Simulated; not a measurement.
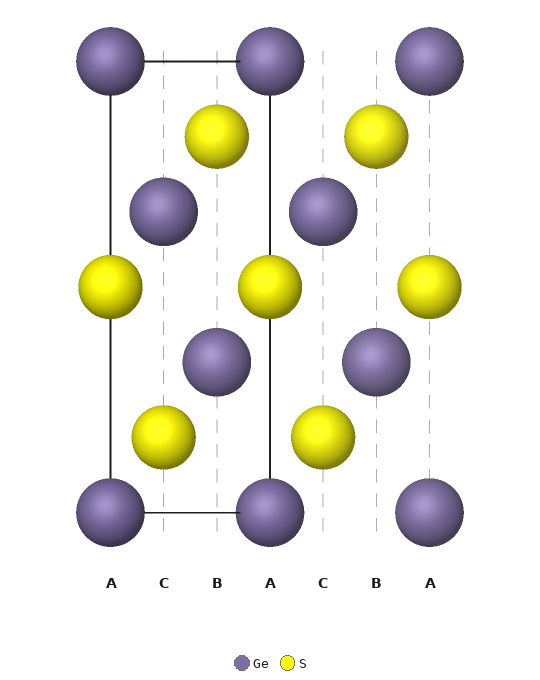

The picture looks along a close-packed row of the hexagonal mesh; [111] points upwards. The dashed lines mark the three columns A (0, 0), B (1/3, 2/3) and C (2/3, 1/3). The box is the hexagonal cell of the face-centred cubic lattice. The sequence starts with the first layer at or above the cell's origin.

System GeS (space group Fm-3m, No. 225); source of the atomic positions: the input geometry of an electronic-structure calculation (not necessarily at equilibrium); the starting structure was generated, so it need not be a known form of this composition.

Give the sequence of layers in one repeat, with element and column.

Answer. Ge(A) – S(C) – Ge(B) – S(A) – Ge(C) – S(B) (six layers in 9.34 Å).

How are the S layers alone stacked?

Answer. S layers alone: CAB, the cubic close-packed type.

Which positions between or in the S layers do the other atoms fill?

Answer. Ge: three octahedral sites (per hexagonal cell).

Run time: the HSE06 single point behind this (2 atoms in its input) needed 6.7 s of wall time on 4 threads of Arm Neoverse N1, with a peak memory of 0.54 GiB. The host was shared, so the time is rough. The program was a development build.
